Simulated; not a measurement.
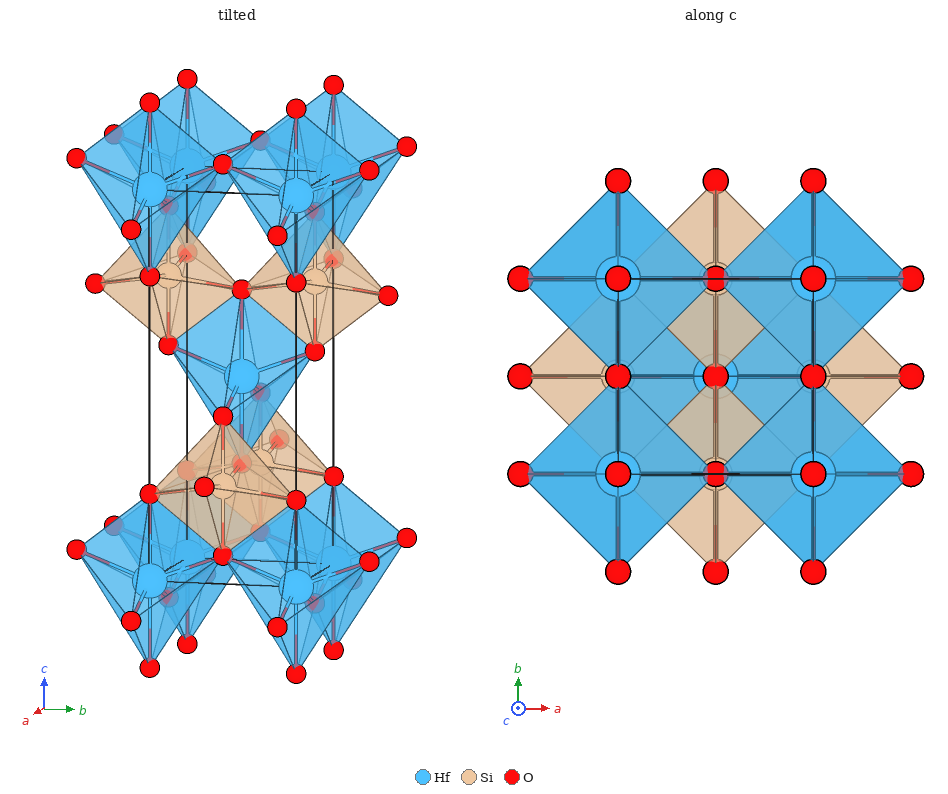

The crystal in a polyhedral representation, seen slightly off an axis and along the c axis. The conventional unit cell is drawn as a box. Some atoms of the next cells are drawn as well.

HfSiO4, space group I-4m2 (No. 119), a = 3.718 Å, b = 3.718 Å, c = 9.761 Å, α = 90.00°, β = 90.00°, γ = 90.00°. Origin of the cell: a structure type filled with these elements by a generator (whether the compound takes this form wasn't checked). Earlier steps of the study, as a rule a relaxation of our own, may have changed the cell and positions, so they can lie some per cent off the listed ones. A calculation with the program used it as input.

This one geometry was computed with an electronic-structure code (DFT, plane waves, PAW) at five levels of theory: HSE06, PBE with spin-orbit coupling, PBE0, r2SCAN and PBE. It was relaxed beforehand with r2SCAN.

**Which level gives the highest pressure at this volume, and what does that say about its equilibrium volume?**

Highest: PBE with spin-orbit coupling (5.9 GPa) and PBE (6.1 GPa), which points to the largest equilibrium volume. Lowest, with the smallest volume: HSE06 (-0.4 GPa), PBE0 (-0.4 GPa) and r2SCAN (0.0 GPa). Levels within 0.5 GPa of each other can't be told apart.

**How does the band gap change with the level of theory?**

PBE with spin-orbit coupling: a gap of 3.93 eV, indirect, though the smallest direct gap is only 5 meV larger; PBE: a gap of 3.99 eV, indirect, though the smallest direct gap is only 8 meV larger; r2SCAN: a gap of 4.42 eV, indirect, though the smallest direct gap is only 6 meV larger; HSE06: a gap of 5.56 eV, indirect, though the smallest direct gap is only 3 meV larger; PBE0: a gap of 6.33 eV, indirect, though the smallest direct gap is only 3 meV larger.

**Collect the results in a table.**

| level | cutoff (eV) | k-mesh of the run's cell | gap (eV) | pressure (GPa) |
| --- | --- | --- | --- | --- |
| HSE06 | 420 | 6×6×6 | 5.56 | -0.4 |
| PBE with spin-orbit coupling | 420 | 10×10×10 | 3.93 | 5.9 |
| PBE0 | 420 | 6×6×6 | 6.33 | -0.4 |
| r2SCAN | 500 | 10×10×10 | 4.42 | 0.0 |
| PBE | 420 | 10×10×10 | 3.99 | 6.1 |

Gaps are taken on the k-mesh, the band path or extra points of each run.

Time and hardware: 5 timed runs behind this (inputs of 6 atoms) needed 8.3 s to 2.3 min of wall time each (median 31 s), on 4 threads of AMD EPYC 7R43 (Zen 3). Of these: PBE band structure, 8.3 s; r2SCAN single point, 12 s; HSE06 single point, 2.3 min; PBE0 single point, 2.3 min. Launch command: `dft run input.yaml --threads 4 --pin off --max-ram 6451MiB --backend cpu --events-out ev --progress --plain --runs-dir out`. This isn't a like-for-like benchmark. The hosts were shared, so the times are rough. The program was a development build.
